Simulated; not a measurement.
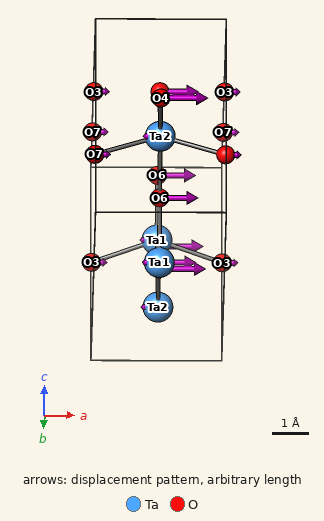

One vibrational mode of solid Ta2O5 (a generated structure) at the zone centre. The purple arrows are the displacements of the atoms (eigenvector over the root of the mass), of arbitrary overall length and sign. The picture is a ball-and-stick view of the conventional cell (2 times the calculation's cell), seen from a free direction. Lengths and directions refer to the drawn axes.

Method: DFT PBE, scalar-relativistic, plane waves, PAW.

The input:
```yaml
crystal:
  lattice:
    - [3.6603487361, 0.0, 0.0]
    - [0.0, 6.2125481834, 2.869172605]
    - [0.0, -6.2125481834, 2.869172605]
  atoms:
    - { symbol: Ta, position: [0.5, 0.3408355578, 0.6415525969] }
    - { symbol: Ta, position: [0.5, 0.6415525969, 0.3408355578] }
    - { symbol: O, position: [0.0, 0.460835278, 0.7330920121] }
    - { symbol: O, position: [0.5, 0.4085331648, 0.4085331648] }
    - { symbol: O, position: [0.5, 0.4263272468, -0.0093789799] }
    - { symbol: O, position: [0.5, -0.0093789799, 0.4263272468] }
    - { symbol: O, position: [0.0, 0.7330920121, 0.460835278] }
basis:
  ecutwfc: 420
kpoints:
  mp_grid: { grid: [6, 6, 6] }
hamiltonian:
  xc: pbe
scf:
  occupations: { method: fixed }
output:
  eigenvalues: true
phonons:
  method: dfpt
  dielectric: true
  rigid_motions: translations
  eigenvectors: true
  qmesh: [2, 1, 1]
  temperatures: { t_max: 1000, t_step: 100 }
  qpath:
    path:
      - [[0.0, 0.0, 0.0], [0.0, 0.5, -0.5], [0.0, 0.30332291, -0.69667709]]
      - [[0.0, -0.30332291, -0.30332291], [0.0, 0.0, 0.0], [-0.5, 0.0, 0.0], [-0.5, -0.30332291, -0.30332291]]
      - [[-0.5, 0.30332291, -0.69667709], [-0.5, 0.5, -0.5], [0.0, 0.5, -0.5]]
      - [[0.0, 0.0, 0.0], [0.0, 0.0, -0.5], [-0.5, 0.0, -0.5], [-0.5, 0.0, 0.0], [-0.5, 0.5, -0.5]]
    npoints: 8
```

Run as
```bash
dft run input.yaml --threads 1 --pin off --max-ram 2560MiB --backend cpu --events-out ev --progress --plain --runs-dir out
```

Frequencies are those without the non-analytic (LO–TO) term.

### Describe the mode and give its frequency.

This is the B₁ mode at 254 cm⁻¹, optical level 6 of 18, counted from below, infrared- and Raman-active by symmetry. The O (2b) and O (4e) and O (4d) sublattices move against the Ta sublattice, along a; it mainly bends the O–Ta bonds; the kinetic energy is shared as O 85 %, Ta 15 %. Its infrared intensity is 28 (D/Å)²/amu.

The PBE phonon run behind this took 24 min of wall time on one thread of Arm Neoverse V2, with a peak memory of 2.1 GiB. The host was shared with other jobs. The program was a development build.
